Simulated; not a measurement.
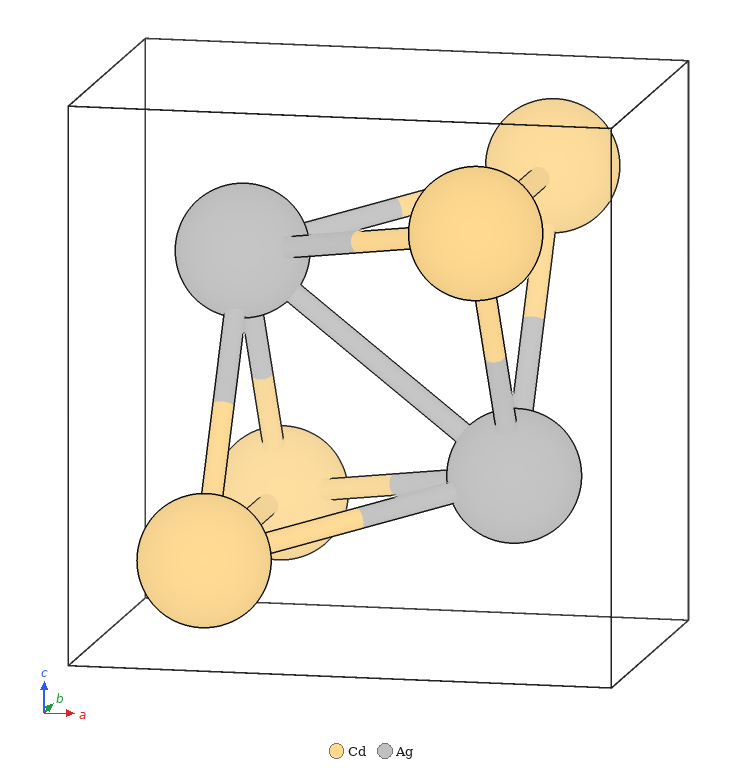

The image is a ball-and-stick drawing of a crystal, viewed slightly off an axis. Atoms at the boundary of the conventional unit cell (the box) are drawn once for each face, edge or corner they touch. Cell: a = 4.87 Å, b = 3.20 Å, c = 4.99 Å, α = 90.00°, β = 90.00°, γ = 90.00°.

Its origin is a structure type filled with these elements by a generator (whether the compound takes this form wasn't checked). Earlier steps of the study may have refined or changed the cell and positions. An electronic-structure calculation with the program was run on it.

**What is this?**

The solid is CdAg. It is primitive orthorhombic, space group Pmma (No. 51). The cell has 4 atoms, namely 2 Cd, 2 Ag. The neighbours of Cd are eight Ag and four Cd (about 2.9 to 3.0 Å to Ag, 3.1 to 3.2 Å to Cd). Each Ag atom is coordinated by eight Cd and four Ag (about 2.9 to 3.0 Å to Cd, 3.1 to 3.2 Å to Ag). The bonds build a three-dimensional framework.

Level of theory and settings: DFT PBE, scalar-relativistic, plane waves, PAW, E_cut = 420 eV, a 10×16×10 mesh of k-points, Gaussian smearing of 0.1 eV, no spin polarisation.

**Is the electronic structure metallic or gapped?**

No gap: in this calculation bands cross the Fermi level.

**Predict the Bader charges.**

Cd +0.22 e; Ag -0.22 e.

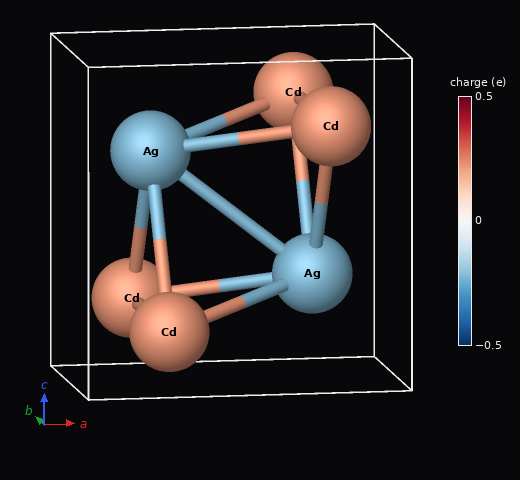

The atoms coloured by those charges. The run's cell of 4 atoms is drawn.

**Is this an equilibrium geometry for the method given?**

Yes. All forces vanish to within 0.01 eV/Å. The pressure is 0.0 GPa, close to zero.

Time and hardware: the PBE single point behind this (4 atoms in its input) took 4.6 min (wall time) on one thread of Arm Neoverse N1, with a peak memory of 1.4 GiB. Launch command: `dft run input.yaml --threads 1 --pin off --max-ram 2560MiB --backend cpu --events-out ev --progress --plain --runs-dir out`. The host was shared, so the time is rough. The program was a development build.
